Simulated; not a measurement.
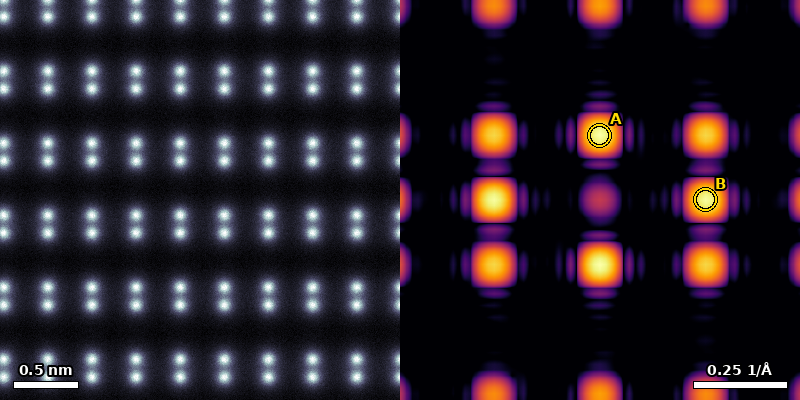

Integrated-DPC-like image of Ba (Fd-3m, No. 227) along [211]. Simulated as the projected potential of neutral atoms (B = 0.8 Å²) blurred by a 0.53 Å probe, the thin-sample limit of integrated differential phase contrast. The display is stretched by a gamma of 0.8; percentages refer to the linear signal. Shot noise was added. Structure used: the input geometry of a calculation; the starting structure was generated, so it need not be a known form of this composition.

The right panel is the modulus of the image's Fourier transform on a logarithmic scale.

a = 9.878 Å, b = 9.878 Å, c = 9.878 Å, α = 90.00°, β = 90.00°, γ = 90.00°

Index the marked spots and give their plane spacings (the zone axis points at the viewer; indices equivalent by symmetry, or all signs reversed, are as good).

Answer. A: (1 -1 -1), d = 5.70 Å; B: (0 -2 2), d = 3.49 Å. A and B enclose 90°, and every spot obeys the zone law hu + kv + lw = 0 for [211].

Cost: the calculation behind this (2 atoms in its input) needed 2.7 s of wall time on 2 threads of AMD EPYC 9R14 (Zen 4). The host was shared, and the program was a development build.
